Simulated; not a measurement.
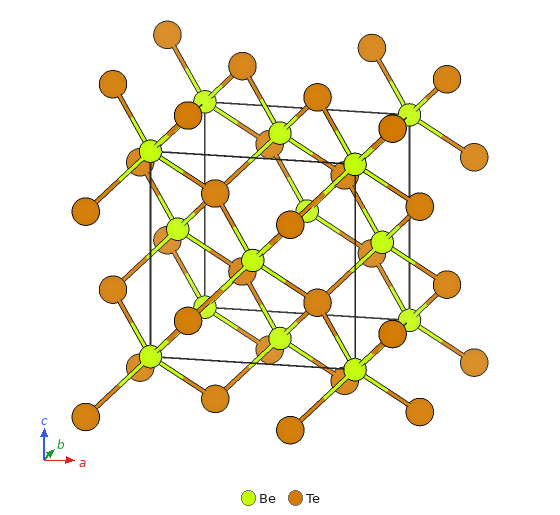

BeTe (space group F-43m, No. 216): the input geometry of an electronic-structure calculation (not necessarily at equilibrium); the starting structure was generated, so it need not be a known form of this composition.

Bonds are taken as Be–Te below 2.8 Å. Simplification: prune 0- and 1-connected atoms, fold 2-connected ones into links.

Q: What kind of net remains, and which atoms are its nodes?

A: A uninodal 4-connected, three-periodic net: Be and Te are 4-connected nodes.

Q: Does the net have a name?

A: It is the dia net, known from diamond, zinc blende and cristobalite.

Q: Is the net interpenetrated?

A: It is a single net, without interpenetration.

Q: Give the point symbol of each node (shortest cycle at each angle).

A: Be and Te: 6⁶.

Q: Give the first ten terms of the coordination sequence (nodes one, two, three … edges away).

A: Be and Te: 4, 12, 24, 42, 64, 92, 124, 162, 204, 252.

The simplified net, drawn on the atoms' positions. Nodes are coloured by element. Edges to nodes outside the piece are drawn as stubs.

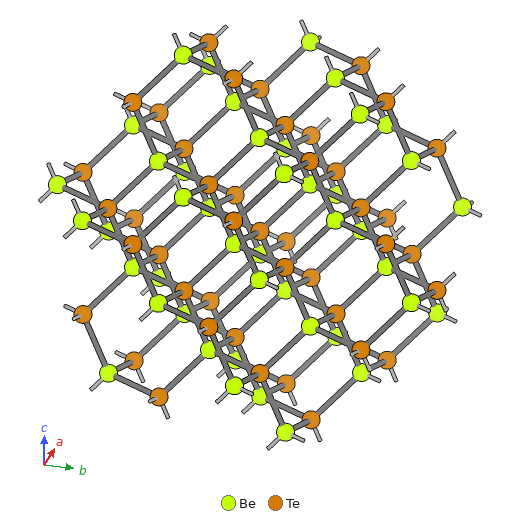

Time and hardware: the HSE06 single point behind this (2 atoms in its input) took 4.6 s (wall time) on 4 threads of Arm Neoverse V1, with a peak memory of 0.62 GiB. Launch command: `dft run input.yaml --threads 4 --pin off --max-ram 3686MiB --backend cpu --events-out ev --progress --plain --runs-dir out`. The host was shared with other jobs. The program was a development build.
